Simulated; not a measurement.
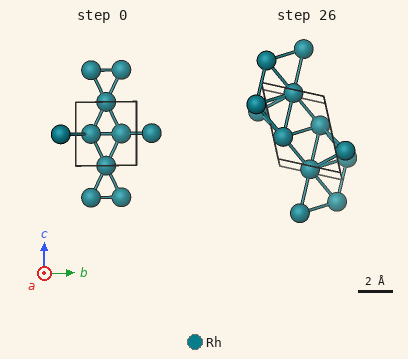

The structure of crystalline Rh (built on the random type) (coarse preliminary run) before (left) and after (right) a relaxation, at one scale.

Style: ball-and-stick. Shown: the cell of the calculation, along the a axis.

Case: random cell with space group P-1 (No. 2).

Level of theory: DFT PBE, scalar-relativistic, plane waves, PAW. Settings: plane-wave cutoff 420 eV; k-point mesh 6 × 6 × 4; occupations gaussian; smearing width 0.1 eV; no spin polarisation; cell and atoms relaxed; force threshold 0.04 eV/Å; at most 70 steps.

Question: What changed between the two?

Answer: The largest moves relative to the cell, 0.79 Å, are those of Rh atoms. The drawn cell changes as follows: a 3.268 → 2.727 Å (−16.5 %), b 3.637 → 3.804 Å (+4.6 %), c 3.791 → 4.688 Å (+23.6 %), α 89.0° → 113.9°, β 87.8° → 73.1°, γ 82.6° → 90.0°; the volume changes by −5.6 %. Near-neighbour distances that change, for instance: Rh–Rh 4.763 → 2.709 Å, Rh–Rh 4.161 → 2.704 Å, Rh–Rh 3.635 → 2.704 Å, Rh–Rh 1.855 → 2.704 Å. New near contacts form: Rh–Rh (3.36 → 2.70 Å), Rh–Rh (3.41 → 2.70 Å), Rh–Rh (3.64 → 2.70 Å), Rh–Rh (4.16 → 2.70 Å). Among the angles between lasting bonds that change: Rh–Rh–Rh 111.2° → 180.0°, Rh–Rh–Rh 111.2° → 59.9°, Rh–Rh–Rh 139.8° → 89.4°. The space group (tolerance 0.01 Å) goes from P-1 (No. 2) to Immm (No. 71). The energy falls by 15.090 eV per cell of the calculation in 23 accepted moves (26 points after the start). Largest force component: 21 eV/Å at the start, 0.00058 eV/Å at the end. The pressure goes from 161.37 to 0.10 GPa. The line search rejected the trial step at point 11 of the run, counted from 0. The SCF was repeated twice at an unchanged geometry on a basis and grid sized afresh for the cell, which shifted the energy by 0.505 eV per cell of the calculation at most.

Limits of the set-up: the k-point mesh may be coarse for a cell with partly filled bands.

Cost: the PBE cell relaxation behind this (3 atoms in its input) took 39 s of wall time on 4 threads (processor not recorded). The program was a development build.
